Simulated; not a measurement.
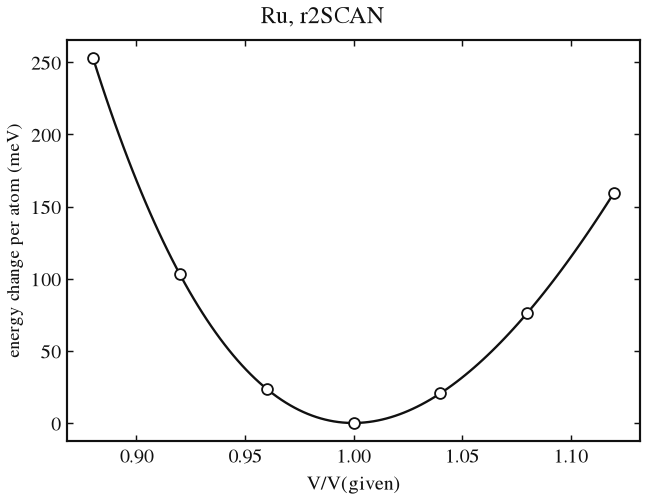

The picture above shows the energy change per atom against V/V(given) for Ru, space group P6/mmm (No. 191).

Starting cell:
```
CELL_PARAMETERS angstrom
4.23922 0.00000 0.00000
-2.11961 3.67127 0.00000
0.00000 0.00000 2.66387
ATOMIC_POSITIONS crystal
Ru 0.00000 0.00000 0.00000
Ru 0.33333 0.66667 0.50000
Ru 0.66667 0.33333 0.50000
```

Calculation: plane-wave DFT, scalar-relativistic PAW made under PBE with cores redone for the functional, no dispersion; the given relaxed cell is scaled uniformly, energy at zero smearing counts from the unscaled cell, pressure at the given Fermi-Dirac smearing is positive in compression. Level: r2SCAN, spin-polarised. The state reached is without moments.

- wave cutoff: 500 eV
- smearing width: 0.05 eV
- k mesh: 10×10×13

V(given) is 13.82 Å³/atom.

From this curve and the settings, what does the calculation give for the pressure at the same points?

The pressure falls from 55.25 GPa at V/V(given) 0.88 to −27.45 GPa at 1.12, and changes sign near 1.00.

| V/V(given) | pressure (GPa) |
| --- | --- |
| 0.88 | 55.25 |
| 0.92 | 32.48 |
| 0.96 | 14.38 |
| 1.00 | 0.01 |
| 1.04 | −11.38 |
| 1.08 | −20.38 |
| 1.12 | −27.45 |

Caveats: search for a lower magnetic state is off.

Time and hardware: 7 timed runs behind this (r2SCAN equation of state; inputs of 3 atoms) took 39 to 74 s of wall time each (median 53 s), on 2 threads of Arm Neoverse V2. Launch command: `dft run input.yaml --threads 2 --pin off --max-ram 6144MiB --backend cpu --events-out ev --progress --plain --runs-dir out`. The hosts were shared with other jobs. The program was a development build.
